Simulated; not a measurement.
**BaS: density, localisation and related maps**

The calculation's input:

```
crystal:
  lattice:
    - [3.8337582597, 0.0, 0.0]
    - [0.0, 3.8337582597, 0.0]
    - [0.0, 0.0, 3.8337582597]
  atoms:
    - { symbol: Ba, position: [0.0, 0.0, 0.0] }
    - { symbol: S, position: [0.5, 0.5, 0.5] }
kpoints:
  mp_grid: { grid: [6, 6, 6] }
  band_path:
    path:
      - [[0.0, 0.0, 0.0], [7.878681838526e-53, 0.5, 1.533476351399e-70], [0.5, 0.5, 2.093170084823e-36], [0.0, 0.0, 0.0], [0.5, 0.5, 0.5], [7.878681838526e-53, 0.5, 1.533476351399e-70]]
      - [[0.5, 0.5, 0.5], [0.5, 0.5, 2.093170084823e-36]]
    npoints: 10
hamiltonian:
  xc: pbe
scf:
  occupations: { method: fermi_dirac, width: 0.02 }
  n_extra_bands: 4
output:
  forces: true
  stress: true
  eigenvalues: true
  write_density: true
  write_potential: true
  elf: true
  volumetric_format: npy
```

Launched as:

```sh
dft run input.yaml --threads 2 --pin off --max-ram 2211MiB --backend cpu --events-out ev --progress --plain --runs-dir out
```

Below, planes, directions and counts refer to the conventional cell (a = 3.83 Å, b = 3.83 Å, c = 3.83 Å, α = 90.00°, β = 90.00°, γ = 90.00°).

Space group Pm-3m; started from the CsCl prototype, which need not be the ambient phase.

All numbers below come from DFT, PBE, plane waves, PAW.

The density is the valence pseudo-density of a PAW calculation; it isn't the true density close to the nuclei.

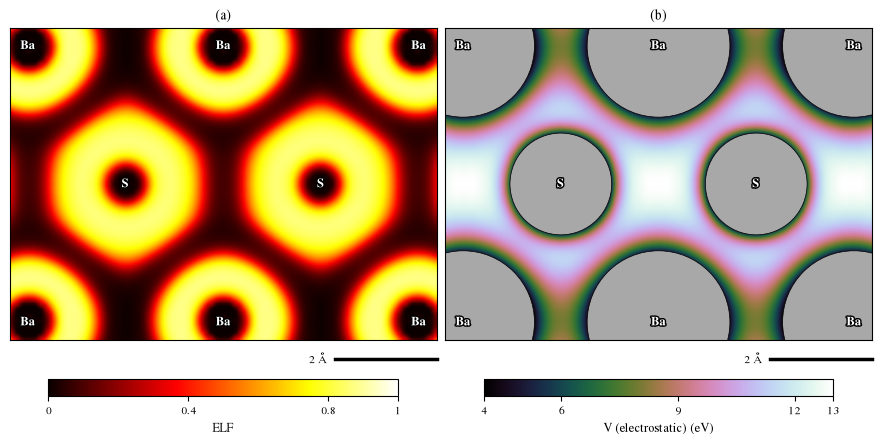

Figure 1. (a) electron localisation function; (b) electrostatic potential energy of an electron on the (101̄) plane of the conventional cell. Grey discs cover the atomic cores in the potential map.

Question: Interpret the plot.

Answer: The plane passes through Ba and S nuclei.
Ba–S (3.32 Å): the ELF peaks at about 0.85 in the valence shell of S, 0.9 Å from its nucleus, and drops to about 0.10 between the two atoms (a closed-shell, largely ionic contact).
The features right at Ba lie inside the PAW spheres, where the map follows smoothed inner orbitals and isn't to be read closely.
Outside the cores the potential energy rises away from the atoms and is highest about 1.8 Å from the nearest atoms; its zero is arbitrary.

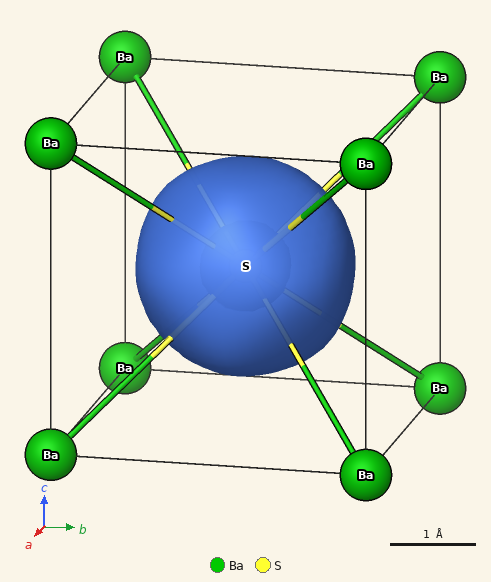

Figure 2. Isosurface of the ELF at 0.7 (blue), seen slightly off an axis. Core shells and regions of very low density are left out. Sticks mark near contacts.

Question: Where are the electrons localised?

Answer: The ELF exceeds this value in one region wrapped around S (its valence shell), counted in one cell of 2 atoms. Regions shared between cells count once.

Question: Does the calculation make it a metal, or give it a gap?

Answer: It is gapped, with a Kohn–Sham gap of 1.6 eV at the computed k-points, an upper bound to the gap of this method.

Time and hardware: the PBE band structure behind this (2 atoms in its input) took 2.2 s on 2 threads of Arm Neoverse N1, with a peak memory of 0.31 GiB. The host was shared, so the time is rough. The program was a development build.
